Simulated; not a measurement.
Input file:

```
crystal:
  lattice:
    - [-1.8673456004, 1.5310993233, 1.3667662509]
    - [1.5310993233, -1.8673456004, 1.3667662509]
    - [3.3819136705, 3.3819136705, -1.9826019232]
  atoms:
    - { symbol: Ru, position: [0.9584460289, 0.0415539711, 1.0], spin: 1.0 }
    - { symbol: Ru, position: [0.7915539711, 0.2084460289, 0.5], spin: 1.0 }
hamiltonian:
  xc: r2scan
  pseudopotentials:
    kind: paw
    paw:
      Ru: "pseudopotentials/Ru.paw"
basis:
  ecutwfc: 500
  fft_grid_basis: typed
kpoints:
  mp_grid: { grid: [17, 17, 8], shift: [0, 0, 0] }
magnetization:
  spin_polarized: true
scf:
  occupations: { method: fermi_dirac, width: 0.05 }
  lower_state_search: "off"
output:
  stress: true
  write_density: true
  write_potential: true
  elf: true
  volumetric_format: npy
```

Run with:

```sh
dft run input.yaml --threads 2 --pin off --max-ram 6144MiB --backend cpu --events-out ev --progress --plain --runs-dir out
```

Below, planes, directions and counts refer to the conventional cell (a = 2.77 Å, b = 2.77 Å, c = 4.37 Å, α = 89.99°, β = 90.02°, γ = 120.00°).

Space group P6₃/mmc (the run itself found C2/c); set up as Ru, beta-Sn type; a generated structure, not necessarily the stable one; changed on purpose from its base cell (volume × 1.08); computed pressure about −22 GPa in this cell; the program warned that a starting moment wasn't kept; spin-polarised, but the moments vanished.

Theory: DFT, r2SCAN, plane waves (500 eV) with PAW, scalar-relativistic.

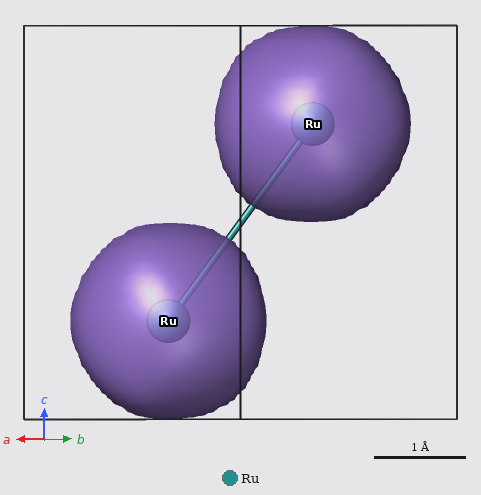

Ru. Isosurface of the valence charge density (pseudo) at 0.5 e/Å³ (purple), seen along [110]. Sticks mark near contacts.

Core electrons are frozen (PAW), and the valence fields are smoothed inside the atomic spheres.

Q: How is the density connected at this value?

A: At this value the density breaks into separate islands; it holds about 80 % of the electrons treated as valence (semicore included). It bridges none of the near contacts. It is pinched off along the shortest Ru–Ru (2.71 Å) and Ru–Ru (2.77 Å) contacts. On the grid the lowest density along these lines, outside the cores, is 0.39 e/Å³ (Ru–Ru, 2.71 Å) and 0.34 e/Å³ (Ru–Ru, 2.77 Å).

Q: Does the calculation make it a metal, or give it a gap?

A: It is gapless in this calculation (a metal or semimetal).

Timing: a run of the r2SCAN equation of state behind this (2 atoms in its input) took 2.5 min of wall time on 2 threads of Arm Neoverse V1, with a peak memory of 0.94 GiB. The host was shared with other jobs. The program was a development build.
